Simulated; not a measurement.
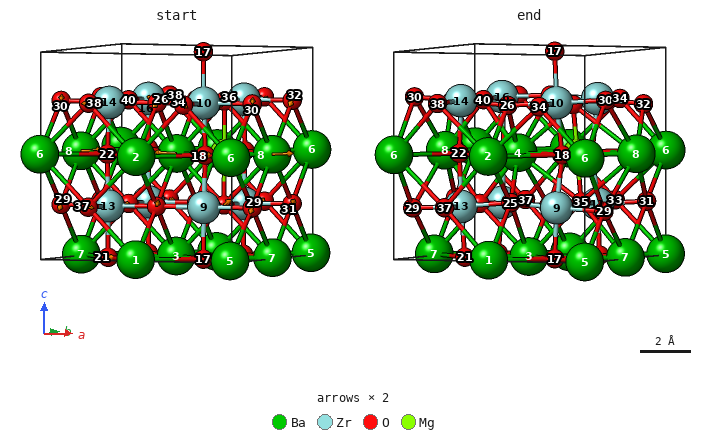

The structure of a defect cell of composition Ba₈Zr₈O₂₄Mg (cell charge +1) before (left) and after (right) a relaxation, at one scale. The orange arrows give the displacements, magnified 2 times.

Style: ball-and-stick. Shown: the cell of the calculation (origin shifted), from a free direction.

Theory: DFT, PBEsol, PAW, plane waves.

Input file:
```yaml
crystal:
  lattice:
    - [8.361961, 0.000000, 0.000000]
    - [0.000000, 8.361961, 0.000000]
    - [0.000000, 0.000000, 8.361961]
  atoms:
    - { symbol: Ba, position: [0.999508, 0.995635, 0.003496] }
    - { symbol: Ba, position: [0.000228, 0.999904, 0.499489] }
    - { symbol: Ba, position: [0.997496, 0.500826, 0.001031] }
    - { symbol: Ba, position: [0.000821, 0.500169, 0.495583], spin: 0.143 }
    - { symbol: Ba, position: [0.492397, 0.998381, 0.005291] }
    - { symbol: Ba, position: [0.496451, 0.000687, 0.503097] }
    - { symbol: Ba, position: [0.501237, 0.501231, 0.001472] }
    - { symbol: Ba, position: [0.498485, 0.504380, 0.499594], spin: 0.143 }
    - { symbol: Zr, position: [0.249031, 0.249466, 0.249417] }
    - { symbol: Zr, position: [0.248725, 0.250194, 0.752190] }
    - { symbol: Zr, position: [0.249545, 0.745181, 0.249020] }
    - { symbol: Zr, position: [0.247854, 0.748975, 0.751291] }
    - { symbol: Zr, position: [0.748408, 0.249339, 0.248704] }
    - { symbol: Zr, position: [0.754574, 0.250584, 0.747208] }
    - { symbol: Zr, position: [0.746231, 0.752475, 0.247515] }
    - { symbol: Zr, position: [0.749284, 0.746491, 0.746708] }
    - { symbol: O, position: [0.245682, 0.252291, 0.999741] }
    - { symbol: O, position: [0.257166, 0.246932, 0.501142], spin: 0.143 }
    - { symbol: O, position: [0.246612, 0.745033, 0.003263] }
    - { symbol: O, position: [0.252548, 0.748882, 0.502625], spin: 0.143 }
    - { symbol: O, position: [0.746747, 0.253300, 0.000423] }
    - { symbol: O, position: [0.743542, 0.251342, 0.498305] }
    - { symbol: O, position: [0.747813, 0.747486, 0.001298] }
    - { symbol: O, position: [0.746717, 0.751447, 0.505070] }
    - { symbol: O, position: [0.000865, 0.251787, 0.250717] }
    - { symbol: O, position: [0.003948, 0.251469, 0.749687] }
    - { symbol: O, position: [0.999526, 0.751472, 0.251074] }
    - { symbol: O, position: [0.998828, 0.749315, 0.745710] }
    - { symbol: O, position: [0.502063, 0.249936, 0.251385] }
    - { symbol: O, position: [0.502497, 0.249620, 0.752645] }
    - { symbol: O, position: [0.499163, 0.749906, 0.252332] }
    - { symbol: O, position: [0.499752, 0.749675, 0.750446] }
    - { symbol: O, position: [0.250545, 0.994865, 0.249774] }
    - { symbol: O, position: [0.248987, 0.997917, 0.752690] }
    - { symbol: O, position: [0.248123, 0.499946, 0.251340], spin: 0.143 }
    - { symbol: O, position: [0.251017, 0.498618, 0.751936], spin: 0.143 }
    - { symbol: O, position: [0.751310, 0.996568, 0.252125] }
    - { symbol: O, position: [0.749942, 0.004255, 0.753162] }
    - { symbol: O, position: [0.751323, 0.496904, 0.250282] }
    - { symbol: O, position: [0.749827, 0.498835, 0.750091] }
    - { symbol: Mg, position: [0.248590, 0.505358, 0.501408], spin: 0.143 }
  symmetry: { detect: false }
kpoints:
  mp_grid: { grid: [1, 1, 1], shift: [0.25, 0.25, 0.25] }
hamiltonian:
  xc: pbesol
total_charge: 1
magnetization:
  spin_polarized: true
scf:
  occupations: { method: fermi_dirac, width: 0.01 }
relax:
  f_tol: 0.03
  max_steps: 80
  escape_saddle: false
  adjacent_minimum: "off"
output:
  forces: true
  eigenvalues: true
  populations: true
  charged_corrections: { epsilon: 40 }
```

Run as
```bash
dft run in.yaml --threads 8 --pin off --max-ram 118750MiB --runs-dir r --events-out ev --progress --plain --backend cuda --devices 0, --max-vram 170GiB
```

Question: Summarise the run.

Answer: The largest moves, 0.50 Å, are those of Ba4 and Ba8. Ba4 goes along −a. By element the largest moves are Ba 0.50 Å, O 0.24 Å, Zr 0.10 Å, Mg 0.05 Å. The cell doesn't change. Among the contacts that change: Ba4–Ba8 4.201 → 3.213 Å, Ba4–Mg41 2.073 → 2.575 Å, Ba8–Mg41 2.090 → 2.574 Å, Ba8–O20 2.900 → 3.361 Å. Bond angles that change, for instance: Ba8–O32–Zr12 89.8° → 106.9°, Ba4–O25–Zr9 90.6° → 106.8°, Ba4–O39–Ba8 90.9° → 74.9°. Over 7 geometry steps the energy falls by 6.221 eV per cell of the calculation. The largest force component goes from 12 to 0.012 eV/Å.

Limits of the set-up: the periodic images lie only 8.4 Å apart, so the values are limited by the cell's size; the cell is charged, on a uniform background, and energies carry no finite-size correction.

Run time: the PBEsol relaxation behind this (41 atoms in its input) took 6.2 s of wall time on one NVIDIA GB200 GPU, with 8 threads of Arm Neoverse V2. The host was shared, and the program was a development build.
